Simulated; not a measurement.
Consider BPd3.

Input file:

```
crystal:
  lattice:
    - [4.24643133, 0.0, 0.0]
    - [0.0, 4.24643133, 0.0]
    - [0.0, 0.0, 2.98432166]
  atoms:
    - { symbol: B, position: [0.0, 0.0, 0.0] }
    - { symbol: Pd, position: [0.5, 0.5, 0.0] }
    - { symbol: Pd, position: [0.5, 0.0, 0.5] }
    - { symbol: Pd, position: [0.0, 0.5, 0.5] }
basis:
  ecutwfc: 420
kpoints:
  mp_grid: { grid: [12, 12, 16] }
hamiltonian:
  xc: pbe
scf:
  occupations: { method: gaussian, width: 0.1 }
output:
  forces: true
  stress: true
  eigenvalues: true
  write_density: true
  write_potential: true
  elf: true
  volumetric_format: npy
relax:
  adjacent_minimum: "off"
  f_tol: 0.01
  max_steps: 80
  cell: { stress_tol: 0.05 }
```

Command:

```sh
dft run input.yaml --threads 1 --pin off --max-ram 2560MiB --backend cpu --events-out ev --progress --plain --runs-dir out
```

Below, planes, directions and counts refer to the conventional cell (a = 4.33 Å, b = 4.33 Å, c = 2.88 Å, α = 90.00°, β = 90.00°, γ = 90.00°).

The fields are those of the run's last geometry, not of the input's.

Space group P4/mmm; a structure generated by program, which may or may not match a known phase; computed without spin polarisation.

Theory: DFT PBE, scalar-relativistic, plane waves, PAW.

### What will maps of the valence pseudo-density and electron localisation function show?

B–Pd (2.60 Å): ρ at the midpoint is about 0.29 e/Å³; the ELF peaks at about 0.70 in the valence shell of B, 0.8 Å from its nucleus, and drops to about 0.20 between the two atoms.

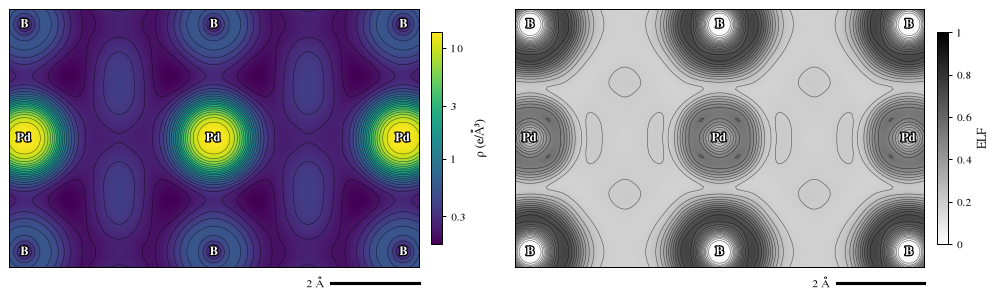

Computed valence pseudo-density and electron localisation function on the (101) plane of the conventional cell, in this order. 

Core electrons are frozen (PAW), and the valence fields are smoothed inside the atomic spheres.

Cost: the PBE cell relaxation behind this (4 atoms in its input) took 7.7 min on one thread of Intel Xeon at 2.5 GHz (Skylake/Cascade Lake), with a peak memory of 0.62 GiB. The host was shared with other jobs. The program was a development build.
